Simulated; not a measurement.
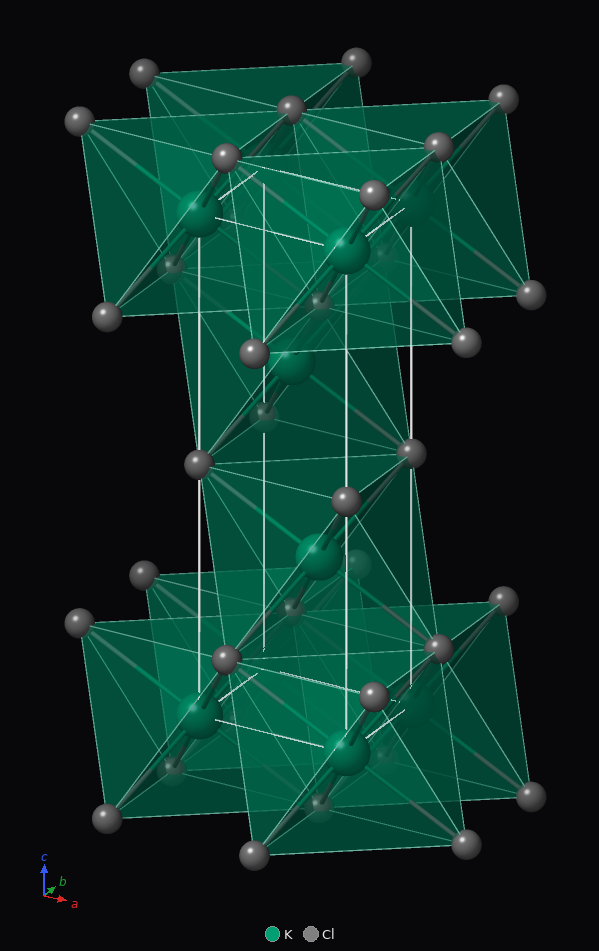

Drawn in the polyhedral manner and seen slightly off an axis. Thin lines show the conventional unit cell, with boundary atoms drawn in all their periodic places. Some neighbours outside the box are added.

KCl, space group R-3m (No. 166), a = 4.447 Å, b = 4.447 Å, c = 10.555 Å, α = 90.00°, β = 90.00°, γ = 120.00°. Its origin is a structure type filled with these elements by a generator (whether the compound takes this form wasn't checked). The cell was then strained or its atoms displaced on purpose. It went into a calculation with the program.

This one geometry was computed with an electronic-structure code (DFT, plane waves, PAW) at three levels of theory: r2SCAN, HSE06 and PBE. It was relaxed with r2SCAN and then strained.

Q: How does the band gap change with the level of theory?

A: PBE: a gap of 5.26 eV, direct; r2SCAN: a gap of 5.90 eV, direct; HSE06: a gap of 6.58 eV, direct.

Q: Collect the results in a table.

A:
| level | cutoff (eV) | k-mesh of the run's cell | gap (eV) | pressure (GPa) |
| --- | --- | --- | --- | --- |
| r2SCAN | 500 | 8×8×8 | 5.90 | 0.7 |
| HSE06 | 420 | 6×6×6 | 6.58 | 1.1 |
| PBE | 420 | 8×8×8 | 5.26 | 1.5 |

Gaps are taken on the k-mesh, the band path or extra points of each run.

Wall time of the runs with 2 atoms in the input: PBE single point, 2 s; r2SCAN single point, 4.9 s; HSE06 single point, 55 s. They ran on 4 threads of Arm Neoverse N1. Launch command: `dft run input.yaml --threads 4 --pin off --max-ram 3686MiB --backend cpu --events-out ev --progress --plain --runs-dir out`. Each time covers all that its run computed. The hosts were shared, and the program was a development build.
